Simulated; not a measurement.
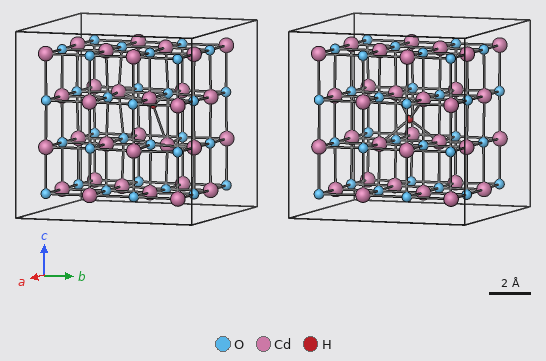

Two geometries of a defect cell of composition O32Cd32H (cell charge +1), drawn at one scale. One is the start of a relaxation, the other its converged end. A ball-and-stick model of the cell of the calculation (origin shifted), seen slightly off an axis.

These are results of DFT, PBEsol, PAW, plane waves, not measurements. Settings: plane-wave cutoff 420 eV; k-point mesh 1 × 1 × 1; mesh shifted by (0.25, 0.25, 0.25); no spin polarisation; atoms relaxed in a fixed cell; force threshold 0.03 eV/Å; at most 80 steps.

### Which of the two is the end point?

The left one is the relaxed one. After 10 geometry steps the energy has fallen by 2.668 eV per cell of the calculation. The largest force component goes from 0.9 to 0.017 eV/Å. The atom that moves furthest is the H atom (1.14 Å along [−1 1 1]). Largest moves by element: H 1.14 Å, Cd 0.23 Å, O 0.11 Å. The cell doesn't change. Among the contacts that change: Cd–H 2.036 → 3.173 Å, H–O 2.018 → 0.985 Å, Cd–O 2.334 → 2.615 Å, Cd–O 2.351 → 2.626 Å. New near contacts form, among them: H–O (2.02 → 0.99 Å). Near contacts open, among them: Cd–H (2.04 → 3.17 Å). Bond angles that change, for instance: Cd–O–Cd 89.4° → 103.6°, Cd–O–Cd 90.3° → 103.2°, Cd–O–Cd 91.5° → 102.7°.

Limits of the set-up: the cell is charged, on a uniform background, and energies carry no finite-size correction.

The PBEsol relaxation behind this (65 atoms in its input) took 7.6 s on one NVIDIA GB200 GPU, with 8 threads of Arm Neoverse V2. Command: `dft run in.yaml --threads 8 --pin off --max-ram 118750MiB --runs-dir r --events-out ev --progress --plain --backend cuda --devices 0, --max-vram 170GiB`. The host was shared with other jobs. The program was a development build.
